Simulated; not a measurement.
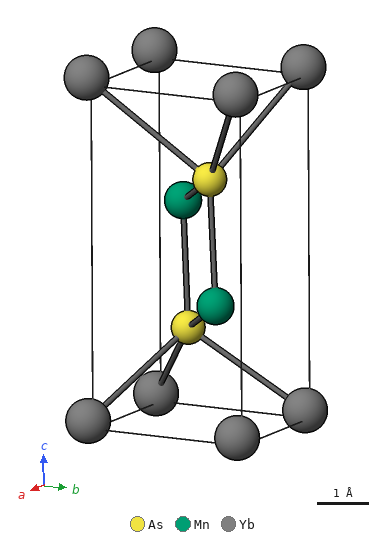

The structure above is drawn in ball-and-stick style and viewed slightly off an axis. The parallelepiped is the cell (the run's own, in a reduced setting).

```cif
data_structure
_symmetry_space_group_name_H-M 'P 1'
_symmetry_Int_Tables_number 1
_cell_length_a 4.0937
_cell_length_b 4.3035
_cell_length_c 6.9129
_cell_angle_alpha 88.228
_cell_angle_beta 89.188
_cell_angle_gamma 62.835
_cell_volume 108.30
loop_
_atom_site_label
_atom_site_type_symbol
_atom_site_fract_x
_atom_site_fract_y
_atom_site_fract_z
_atom_site_occupancy
As1 As 0.66710 0.64113 0.73196 1
As2 As 0.32228 0.33398 0.25809 1
Mn1 Mn 0.66590 0.67527 0.36422 1
Mn2 Mn 0.36166 0.32164 0.63135 1
Yb1 Yb 0.02392 0.98017 0.02428 1
```

Level of theory and settings: DFT, PAW plane waves, PBE+U, a kinetic-energy cutoff of 420 eV, k-points about 0.35 Å⁻¹ apart, Gaussian smearing of 0.087 eV, U_eff = 5.77 eV on Yb f, collinear spins.

> Where do the moments sit, and how are they aligned?

In the lowest state found: antiferromagnetic (within this cell). Site moments: 1 Mn +3.7 μB and 1 Mn −3.6 μB. The net spin moment of the whole cell is 0.0 μB.

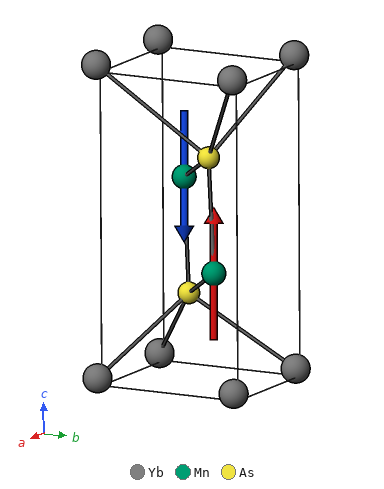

Arrows are the site magnetic moments above 0.25 μB (those induced on non-metal atoms are left out); longer means larger, and red and blue are up and down (without spin-orbit coupling the axis itself is arbitrary).

The geometry is that of a known structure type with the cell strained and the atoms shaken on purpose, without relaxation. It was run through an electronic-structure code as a DFT input.

At this level of theory the cell isn't at rest (force components up to 1.1 eV/Å), so its distances can differ from those at equilibrium, the more so the softer the solid, and its magnetic state may change on relaxation.

The run behind this (5 atoms in its input) took 2.7 min (wall time) on one thread (processor not recorded). The program was a development build.
